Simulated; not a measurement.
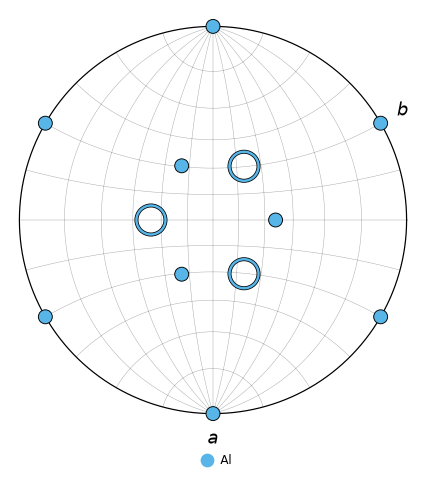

Crystal: Al, coordinates from a relaxation with DFT PBE, scalar-relativistic, plane waves, PAW; the starting structure was generated, so it need not be a known form of this composition. Directions from one aluminium atom at (2/3, 1/3, 0.802) to its bonded neighbours, in stereographic projection down c (filled: above the plane of the page or in it, open: below). Geometry calculated from the standardised cell; symmetry tolerance 0.002 Å.

Neighbours are counted up to 2.95 Å for Al.

```yaml
crystal:
  lattice:
    - [2.87172, 0.00000, 0.00000]
    - [-1.43586, 2.48698, 0.00000]
    - [0.00000, 0.00000, 11.58155]
  atoms:
    - { symbol: Al, position: [0.66667, 0.33333, 0.80169] }
    - { symbol: Al, position: [0.00000, 0.00000, 0.00000] }
    - { symbol: Al, position: [0.33333, 0.66667, 0.19831] }
    - { symbol: Al, position: [0.66667, 0.33333, 0.39874] }
    - { symbol: Al, position: [0.33333, 0.66667, 0.60126] }
```

Q: How many neighbours are there, and at what angles?

A: 12: 3 Al at 2.83 Å, 3 Al at 2.85 Å, 6 Al at 2.87 Å. Angles between bonds: 60° (21×), 61° (3×), 90° (12×), 119° (6×), 120° (18×), 180° (6×).

Q: What is the site's symmetry in the crystal?

A: Point group 3m (C3v), order 6: one threefold axis, three mirror planes. In P-3m1, No. 164 this is Wyckoff position 2d.

Time and hardware: the PBE cell relaxation behind this (5 atoms in its input) took 44 s on one thread of Arm Neoverse V1, with a peak memory of 0.37 GiB. The command was `dft run input.yaml --threads 1 --pin off --max-ram 2048MiB --backend cpu --events-out ev --progress --plain --runs-dir out`. The host was shared, so the time is rough. The program was a development build.
